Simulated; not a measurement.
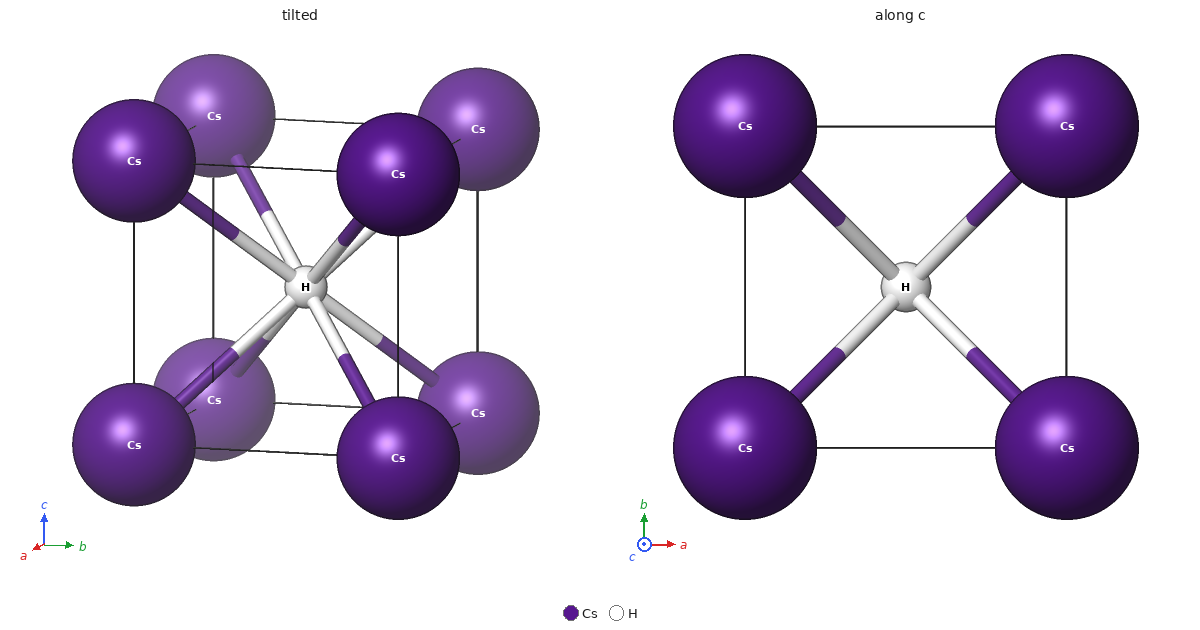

A ball-and-stick rendering, viewed slightly off an axis and along the c axis. Thin lines show the conventional unit cell, with boundary atoms drawn in all their periodic places.

CsH, space group P4/mmm (No. 123), a = 3.813 Å, b = 3.813 Å, c = 3.977 Å, α = 90.00°, β = 90.00°, γ = 90.00°. The structure was taken from a structure type filled with these elements by a generator (whether the compound takes this form wasn't checked). The cell was then strained or its atoms displaced on purpose. It was run through an electronic-structure code as a DFT input.

This one geometry was computed with an electronic-structure code (DFT, plane waves, PAW) at three levels of theory: HSE06, PBE and r2SCAN. It was relaxed with r2SCAN and then strained.

> How does the band gap change with the level of theory?

PBE: a gap of 2.49 eV, indirect; r2SCAN: a gap of 2.99 eV, direct; HSE06: a gap of 3.41 eV, indirect.

> Collect the results in a table.

| level | cutoff (eV) | k-mesh of the run's cell | gap (eV) | pressure (GPa) |
| --- | --- | --- | --- | --- |
| HSE06 | 420 | 4×4×4 | 3.41 | -0.3 |
| PBE | 420 | 6×6×6 | 2.49 | -0.1 |
| r2SCAN | 500 | 6×6×6 | 2.99 | -0.5 |

Gaps are taken on the k-mesh, the band path or extra points of each run.

Wall time of the runs with 2 atoms in the input: PBE single point, 0.57 s; r2SCAN single point, 1.4 s; HSE06 single point, 10 s. They ran on 4 threads of Arm Neoverse V2. Each time covers all that its run computed. The hosts were shared, so the times are rough. The program was a development build.
